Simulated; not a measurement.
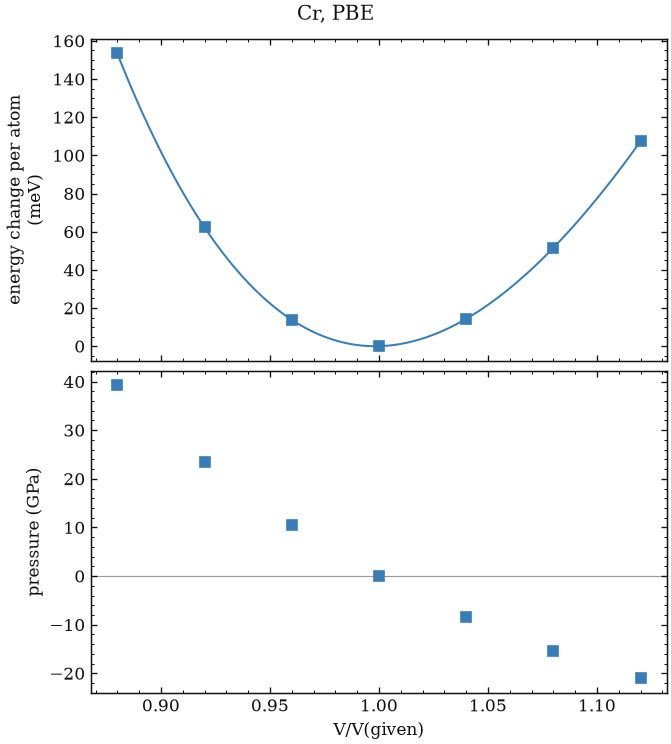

The plot gives the computed energy change per atom and pressure against V/V(given) for Cr, space group P6_3/mmc (No. 194).

Cell as given: a = 2.502 Å, b = 2.502 Å, c = 8.788 Å, α = 90.00°, β = 90.00°, γ = 120.00°; 4 atoms.

How it was computed, with an electronic-structure code: plane-wave DFT, scalar-relativistic PAW made under PBE with cores redone for the functional, no dispersion; the given relaxed cell is scaled uniformly, energy at zero smearing counts from the unscaled cell, pressure at the given Fermi-Dirac smearing is positive in compression. Level: PBE, no spin polarisation.

wave cutoff 420 eV; smearing width 0.1 eV; k mesh 16×16×4.

V(given) is 11.91 Å³/atom.

Q: How stiff is the solid, and where is its volume at rest?

A: A third-order Birch–Murnaghan fit gives V0 = 11.89 Å³/atom, B0 = 237 GPa and B′ = 4.1.

Q: Read off the course of the pressure.

A: It falls from 39.20 GPa at V/V(given) 0.88 to −21.01 GPa at 1.12, and changes sign near 1.00.

Caveats: held non-magnetic: a magnetic state may lie lower.

The computed values:

```tsv
V/V(given)	energy change per atom (meV)	pressure (GPa)
0.88	153	39.20
0.92	62	23.37
0.96	14	10.49
1.00	0	0.02
1.04	14	-8.50
1.08	52	-15.42
1.12	107	-21.01
```

Run times: 7 timed runs behind this (PBE equation of state; inputs of 4 atoms) took 6.3 to 13 s of wall time each (median 11 s), on one thread (processor not recorded). The program was a development build.
